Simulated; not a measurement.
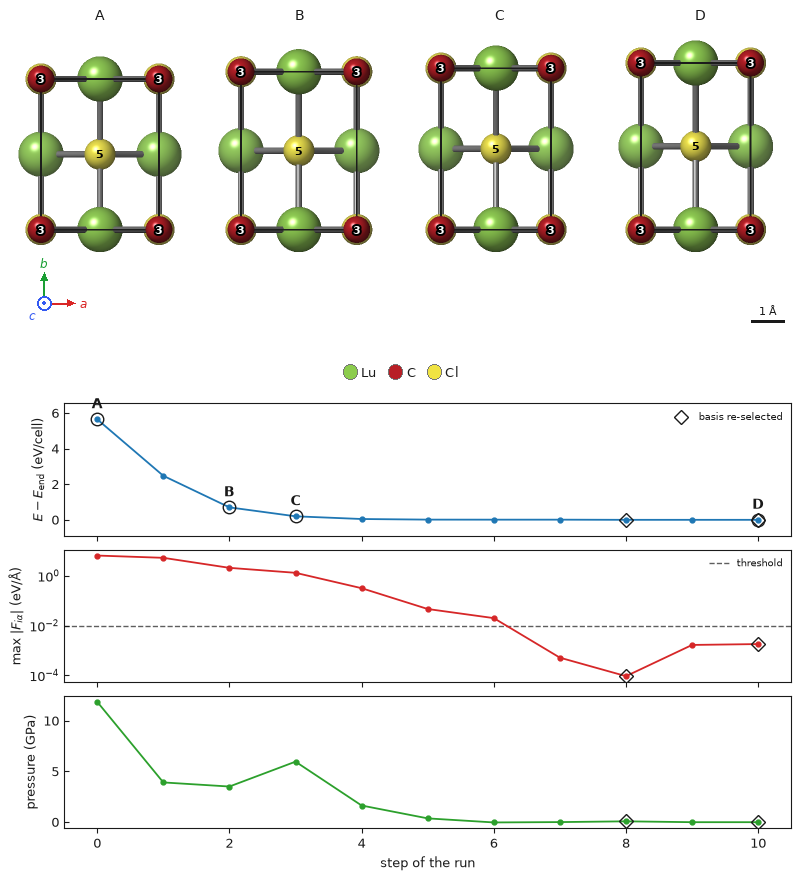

Frames of a relaxation of a crystal of Lu2CCl2 (built on the Y2TeS2-71 type type), marked on the history of the run. Style: ball-and-stick. Shown: the conventional cell (2 times the calculation's cell), along the c axis. Lengths and directions refer to the drawn axes.

Method: DFT, PBEsol, plane waves, PAW.

Input
```yaml
crystal:
  lattice:
    - [-1.8387475, 2.34616386, 5.90954883]
    - [1.8387475, -2.34616386, 5.90954883]
    - [1.8387475, 2.34616386, -5.90954883]
  atoms:
    - { symbol: Lu, position: [0.83347957, 0.33347957, 0.5] }
    - { symbol: Lu, position: [0.16652043, 0.66652043, 0.5] }
    - { symbol: C, position: [0.0, 0.0, 0.0] }
    - { symbol: Cl, position: [0.70348905, 0.70348905, 0.0] }
    - { symbol: Cl, position: [0.29651095, 0.29651095, 0.0] }
kpoints:
  mp_grid: { grid: [8, 8, 8] }
hamiltonian:
  xc: pbesol
scf:
  occupations: { method: fermi_dirac, width: 0.03 }
relax:
  f_tol: 0.01
  cell: {}
  max_steps: 120
```

Run as
```bash
dft run input.yaml --threads 2 --pin off --max-ram 2211MiB --backend cpu --events-out ev --progress --plain --runs-dir out
```

> Describe the path.

The largest moves relative to the cell, 0.53 Å, are those of Lu1 and Lu2. Lu2 goes along −c. Largest moves by element: Lu 0.53 Å, Cl 0.15 Å. C stays in place. Cell: a 3.677 → 3.414 Å (−7.2 %), b 4.692 → 5.189 Å (+10.6 %), c 11.819 → 12.246 Å (+3.6 %). Volume +6.4 %. Some distances before and after: Lu1–Lu2 3.936 → 3.012 Å, Lu1–Lu2 (another image) 3.575 → 4.396 Å, Lu1–Cl4 2.396 → 2.847 Å, Lu1–C3 2.693 → 2.276 Å. Bond angles that change, for instance: Lu1–Cl4–Lu1 100.2° → 73.7°, Cl5–Lu2–Cl5 100.2° → 73.7°, Cl4–Lu2–Cl4 158.9° → 144.4°. The space group stays Immm (No. 71). The energy falls by 5.647 eV per cell of the calculation in 8 accepted moves (10 points after the start). Largest force component: 6.5 eV/Å at the start, 0.0018 eV/Å at the end. The pressure goes from 11.87 to −0.01 GPa. The SCF was repeated twice at an unchanged geometry on a basis and grid sized afresh for the cell, which shifted the energy by 8.9 meV per cell of the calculation at most. Energy changes below include the shifts from bases selected anew. From step 0 to 2: Lu atoms move most (0.38 Å), volume +0.1 %, energy −4.947 eV per cell of the calculation. From step 2 to 3: Lu atoms move most (0.15 Å), energy −0.502 eV per cell of the calculation. From step 3 to 10: Cl atoms move most (0.03 Å), volume +6.2 %, energy −0.198 eV per cell of the calculation.

The PBEsol relaxation behind this (5 atoms in its input) took 6 min of wall time on 2 threads of Intel Xeon at 2.5 GHz (Skylake/Cascade Lake), with a peak memory of 0.63 GiB. The host was shared, so the time is rough. The program was a development build.
